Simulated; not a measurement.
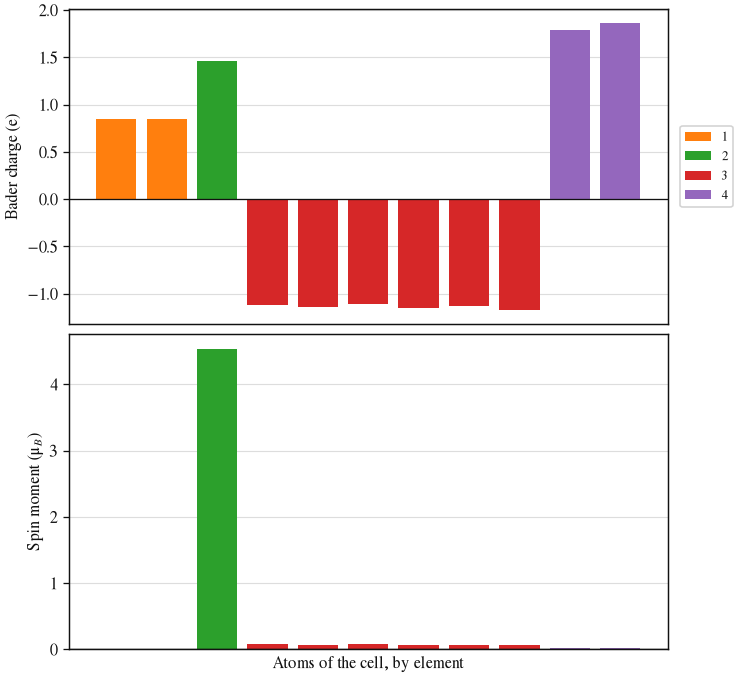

Bader charges of the atoms (positive: electrons lost), with their spin moments below.

Calculation on K2MnSe2O6, space group P1 (No. 1), 11 atoms in the cell, a distorted cell; a = 5.76 Å, b = 5.72 Å, c = 7.17 Å, α = 113.79°, β = 114.90°, γ = 59.52°.

Method: DFT with LDA, PAW plane waves, spin-polarised, 4×4×3 k mesh, 420 eV cutoff.

**Which number is which element?**

1 is K; 2 is Mn; 3 is O; 4 is Se. The Bader charges are Se from +1.79 to +1.86 e, Mn +1.46 e, K +0.85 e and O from −1.17 to −1.11 e.

The atoms aren't at rest in this cell (largest force 5.2 eV/Å), so the relaxed material can differ. The cell is at −5 GPa in this functional.

Cost: the run behind this (11 atoms in its input) took 94 s (wall time) on 2 threads (processor not recorded). The program was a development build.
